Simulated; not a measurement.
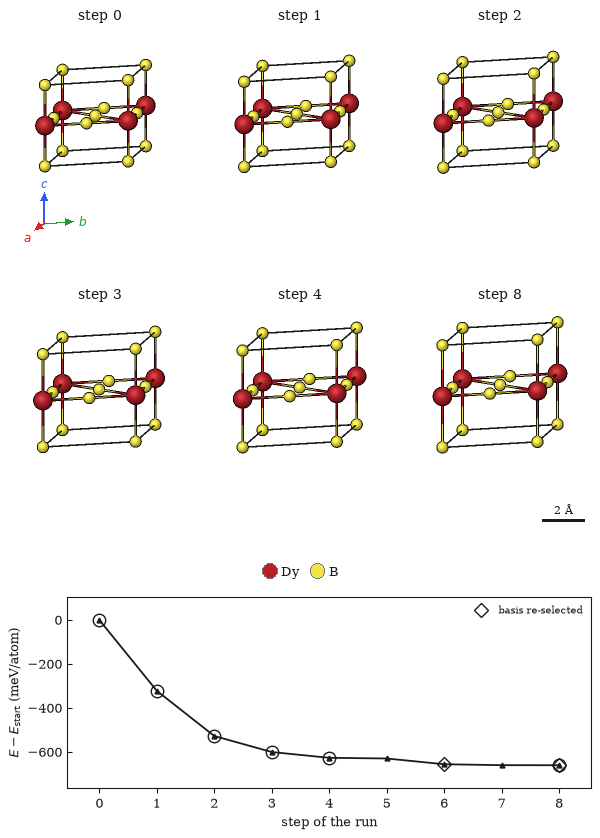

Frames of a relaxation of a crystal of DyB4 (a generated structure, set up in P6/mmm) (coarse preliminary run), marked on the history of the run. The picture is a ball-and-stick view of the cell of the calculation, seen slightly off an axis.

Theory: DFT PBE, scalar-relativistic, plane waves, PAW; 4f electrons in the core of a trivalent norm-conserving potential.

Input file:
```yaml
crystal:
  lattice:
    - [4.18709761, 0.0, 0.0]
    - [-2.0935488, 3.6261329, 0.0]
    - [0.0, 0.0, 3.94136128]
  atoms:
    - { symbol: Dy, position: [0.0, 0.0, 0.5] }
    - { symbol: B, position: [0.5, 0.0, 0.5] }
    - { symbol: B, position: [0.0, 0.5, 0.5] }
    - { symbol: B, position: [0.5, 0.5, 0.5] }
    - { symbol: B, position: [0.0, 0.0, 0.0] }
basis:
  ecutwfc: 630
kpoints:
  mp_grid: { grid: [6, 6, 4] }
hamiltonian:
  xc: pbe
  pseudopotentials:
    kind: paw
    paw: { Dy: "pseudopotentials/pbe/nc/lanthanide_3plus/Dy.nc.paw" }
scf:
  occupations: { method: gaussian, width: 0.1 }
  lower_state_search: "off"
output:
  forces: true
  stress: true
  eigenvalues: true
relax:
  adjacent_minimum: "off"
  f_tol: 0.04
  max_steps: 70
  cell: { stress_tol: 0.4 }
```

Run as
```bash
dft run input.yaml --threads 1 --pin off --max-ram 2560MiB --backend cpu --events-out ev --progress --plain --runs-dir out
```

Q: What happens along the run?

A: After 6 accepted moves (8 points after the start) the energy has fallen by 660 meV per atom. All forces vanish by symmetry, so only the cell relaxes. Pressure: 39.64 GPa at the start and 0.14 GPa at the end. The SCF was repeated twice at an unchanged geometry on a basis and grid sized afresh for the cell, which shifted the energy by 26.1 meV per atom at most. The atoms keep their places relative to the cell (all moves are under 0.005 Å). Cell: a = b 4.187 → 4.781 Å (+14.2 %), c 3.941 → 4.956 Å (+25.8 %). Volume +63.9 %. Some distances before and after: Dy1–B5 1.971 → 2.478 Å, Dy1–B2 2.094 → 2.390 Å. The space group stays P6/mmm (No. 191). Energy changes below include the shifts from bases selected anew. From step 0 to 1: volume +13.7 %, energy −322 meV per atom. From step 1 to 2: volume +14.3 %, energy −205 meV per atom. From step 2 to 3: volume +9.1 %, energy −72.8 meV per atom. From step 3 to 4: volume +7.5 %, energy −26.3 meV per atom. From step 4 to 8: volume +7.5 %, energy −33.7 meV per atom.

```
step  E − E(0), meV/atom  pressure, GPa  volume, Å³/atom                      note
   0                0.00          39.64           11.968                          
   1             -321.99          24.10           13.611                          
   2             -527.32          10.83           15.556                          
   3             -600.13           4.74           16.971                          
   4             -626.46           0.94           18.247                          
   5             -629.54           0.07           18.773                          
   6             -655.60           1.44           18.773  same geometry, new basis
   7             -659.86           0.14           19.622                          
   8             -660.14           0.14           19.622  same geometry, new basis
```

Limits of the set-up: the k-point mesh may be coarse for a cell with partly filled bands.

Cost: the PBE cell relaxation behind this (5 atoms in its input) took 89 s of wall time on one thread of Intel Xeon at 2.5 GHz (Skylake/Cascade Lake), with a peak memory of 0.4 GiB. The host was shared with other jobs. The program was a development build.
